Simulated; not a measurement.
## Energy of Al along an even scaling of the cell

System: Al (3 atoms in the cell).
Method: DFT, PBEsol, plane waves (420 eV) with PAW, scalar-relativistic, no spin polarisation.

The 7 runs differ only in the geometry, by an even scaling of the cell at fixed fractional positions.

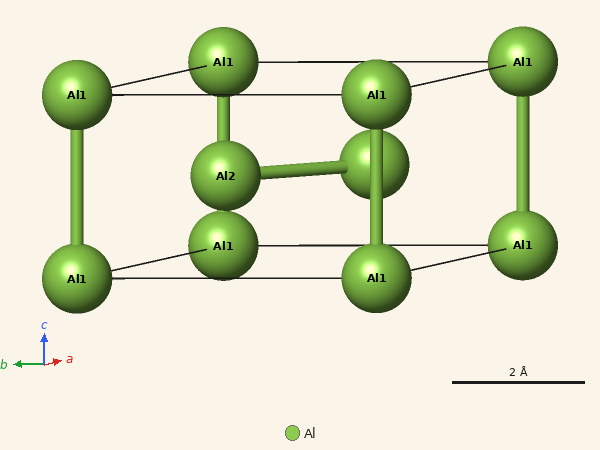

Figure 1. The structure of run 4 (ball-and-stick view of the cell of the calculation, seen at an oblique angle; atoms are numbered from 1 in the order of the input).

## Input of run 4
```yaml
crystal:
  lattice:
    - [4.5542136913, 0.0, 0.0]
    - [-2.2771068457, 3.9440647509, 0.0]
    - [0.0, 0.0, 2.8127800816]
  atoms:
    - { symbol: Al, position: [0.0, 1.0, 0.0] }
    - { symbol: Al, position: [0.3333333333, 0.6666666667, 0.5] }
    - { symbol: Al, position: [0.6666666667, 0.3333333333, 0.5] }
hamiltonian:
  xc: pbesol
  pseudopotentials:
    kind: paw
    paw:
      Al: "pseudopotentials/Al.paw"
basis:
  ecutwfc: 420
  fft_grid_basis: typed
kpoints:
  mp_grid: { grid: [9, 9, 13], shift: [0, 0, 0] }
magnetization:
  spin_polarized: false
scf:
  occupations: { method: fermi_dirac, width: 0.1 }
  lower_state_search: "off"
output:
  stress: true
```

Run 3 differs from it as follows:
```diff
-    - [4.5542136913, 0.0, 0.0]
-    - [-2.2771068457, 3.9440647509, 0.0]
-    - [0.0, 0.0, 2.8127800816]
+    - [4.4926627178, 0.0, 0.0]
+    - [-2.2463313589, 3.8907600443, 0.0]
+    - [0.0, 0.0, 2.7747648798]
```

## Results, with one run withheld

```tsv
run	volume per atom (Å³)	free energy per atom, from the lowest run given (meV)	pressure (GPa)
1	14.820	67.70	12.10
2	15.494	27.62	7.14
3	16.168	?	?
4	16.841	0.00	−0.06
5	17.515	5.86	−2.64
6	18.188	21.46	−4.71
7	18.862	44.90	−6.38
```

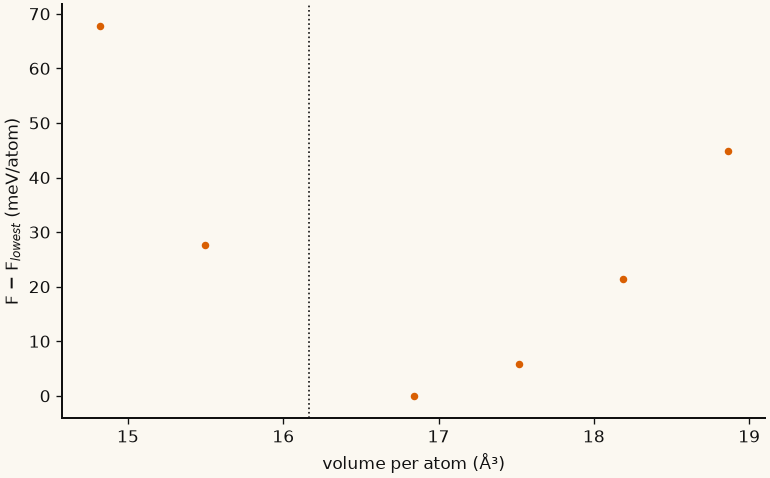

Figure 2. Free energy per atom of the runs given; the dotted line marks run 3.

Estimate the energy of run 3 from the others.

A cubic polynomial in V^(−2/3) (the Birch–Murnaghan form), fitted to the 6 runs given, misses them by at most 0.02 meV per atom. With x = V^(−2/3) − 0.15214 Å⁻², it reads F = 0.023659 − 99.068 x + 3.6642e+05 x² + 4.8799e+05 x³ (meV per atom). At run 3 it gives 6.28 meV per atom, and the run itself gives 6.28. The slope of the fit gives a pressure −dF/dV of 3.15 GPa there, and the run prints 3.16 GPa. The fit has its minimum at 16.829 Å³ per atom, where V d²F/dV² gives 71.9 GPa. Cell shape and fractional positions are held, so this is the stiffness under even scaling; the relaxed bulk modulus wasn't computed.

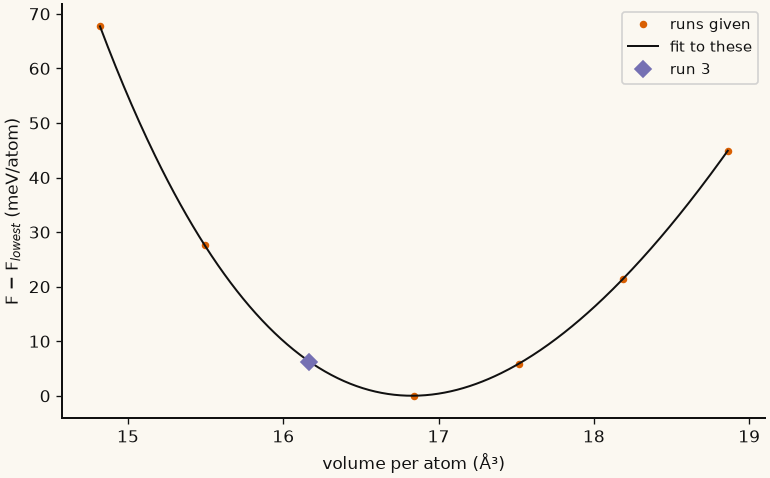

Figure 3. The fit and the withheld run.

## Output, shortened to warnings, some set-up lines, iterations and results (run 3)
```
Warning: [file] the record states the generating functional pbe (its physics header spells it `PBE`), which answers neither for hamiltonian.xc's functional nor for the pbesol family's — results may be inconsistent (PPs are generated against a specific XC)
Basis set: ecut = 420 eV, 939 PW (Γ)
Symmetry: 24 space group operations
k-points: 84 of 1053
Initial density: superposition of atomic densities (neutral atoms: chi_scale 0, normalization atom), corrected by the library's trained network
[...]
SCF iter   1: F=—  HF=-1573.277082 eV  |F-HF|=—  |Δ(HF+E_count)|=         —  Δρ=1.68e-3  dr2=1.60e-3  ethr=1.77e-3  ⟨swp⟩=5.7  Hψ=6089  notcnv=0
SCF iter   2: F=—  HF=-1573.276746 eV  |F-HF|=—  |Δ(HF+E_count)|=   3.37e-4  Δρ=9.79e-4  dr2=5.38e-4  ethr=1.77e-5  ⟨swp⟩=1.2  Hψ=1469  notcnv=0
SCF iter   3: F=—  HF=-1573.276619 eV  |F-HF|=—  |Δ(HF+E_count)|=   1.26e-4  Δρ=7.49e-5  dr2=5.71e-6  ethr=5.98e-6  ⟨swp⟩=2.0  Hψ=1098  notcnv=0
SCF iter   4: F=—  HF=-1573.276617 eV  |F-HF|=—  |Δ(HF+E_count)|=   2.43e-6  Δρ=3.98e-5  dr2=2.48e-6  ethr=6.34e-8  ⟨swp⟩=2.0  Hψ=1111  notcnv=0
SCF iter   5: F=—  HF=-1573.276616 eV  |F-HF|=—  |Δ(HF+E_count)|=   7.81e-7  Δρ=1.19e-5  dr2=1.79e-7  ethr=2.76e-8  ⟨swp⟩=2.0  Hψ=1053  notcnv=0
SCF iter   6: F=-1573.276616 eV  HF=-1573.276616 eV  |F-HF|=1.65e-8  |Δ(HF+E_count)|=   5.33e-8  Δρ=4.24e-6  dr2=2.25e-8  ethr=1.11e-9  ⟨swp⟩=3.7  Hψ=1978  notcnv=0
SCF 1 converged in 6 iterations: F = -1573.276616 eV  dr2 = 2.25e-8
SCF converged after 6 iterations
Free energy (F): -1573.276616 eV
Harris-Foulkes:  -1573.276616 eV  (|F-HF|=1.65e-8)
Internal energy: -1573.232047 eV  (E = F + TS)
E sigma→0 (E₀):  -1573.254331 eV
Entropy (-TS):   -0.044569 eV (-14.856 meV/atom)
Fermi energy:    8.082733 eV
--- Per-component energies (eV) ---
  E_band       = 32.658488
  E_kinetic    = 69.538429
  E_local      = 29.551109  (includes V_loc(G=0)·N_el)
  E_nonlocal   = 31.933822
  E_hartree    = 0.351798
  E_xc         = -118.668836
  E_vxc        = -88.014184  (∫ρ·V_xc dr)
  E_paw        = -1364.345316  (= ΣΔE_a)
  E_vpaw       = -11.054271  (= ΣTr[D̂ρ^β])
  E_aug_tail   = -0.000007  (compensation charges beyond the density's cutoff)
  E_ewald      = -221.650462
  E_core_change = 0.057417  (= ΣΔE_core)
  E_smearing   = -0.044569  (= −TS)
  E_closure    = 0.000000  (closes the sum)
  Σ components = -1573.276616   (vs F -1573.276616, Δ=0.00e0)
--- Stress (GPa, compression-positive) ---
        4.237588      -0.000000       0.000000
       -0.000000       4.237588       0.000000
        0.000000       0.000000       0.999260
  P = ⅓ Tr σ = 3.1581 GPa (31.581 kbar)
```

Warnings of the run: the PAW datasets were made with another functional.

Cost: 7 timed runs behind this (PBEsol equation of state; inputs of 3 atoms) took 1.4 to 1.6 s of wall time each (median 1.5 s), on 2 threads (processor not recorded). The program was a development build.
